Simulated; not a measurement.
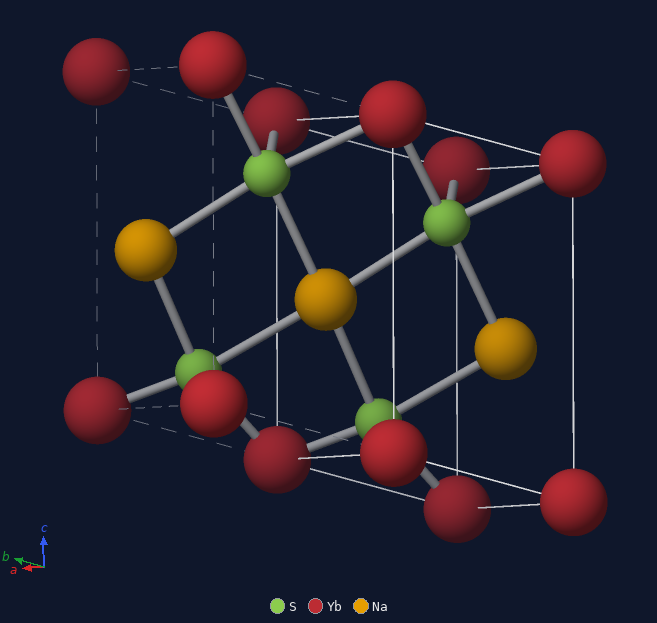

Ball-and-stick representation of a periodic structure, projected from a general direction. 1×2×1 cells are drawn; the solid outline is the unit cell.

State composition, symmetry and coordination.

The material is NaYbS$_{2}$. Apart from translations it has no symmetry (space group P1). It has 4 atoms to the cell (1 Na, 1 Yb, 2 S). S bonds to three Yb and three Na in a distorted octahedral arrangement. Yb sits among six S in a distorted octahedral arrangement. Around each Na lie six S in a distorted octahedral arrangement. With all bonds counted the structure is a three-dimensional framework. Leaving out the bonds to Na, what remains is YbS2 layers parallel to (001).

The picture shows a known structure type with the cell strained and the atoms shaken on purpose; the geometry isn't optimised. It was run through an electronic-structure code as a DFT input.

At this level of theory the cell isn't at rest (force components up to 3.1 eV/Å), so its distances can differ from those at equilibrium, the more so the softer the solid.

Run time: the run behind this (4 atoms in its input) took 48 s of wall time on one thread of Arm Neoverse V2. Command: `dft run input.yaml --threads 1 --pin off --max-ram 2560MiB --backend cpu --events-out ev --progress --plain --runs-dir out`. The host was shared, and the program was a development build.
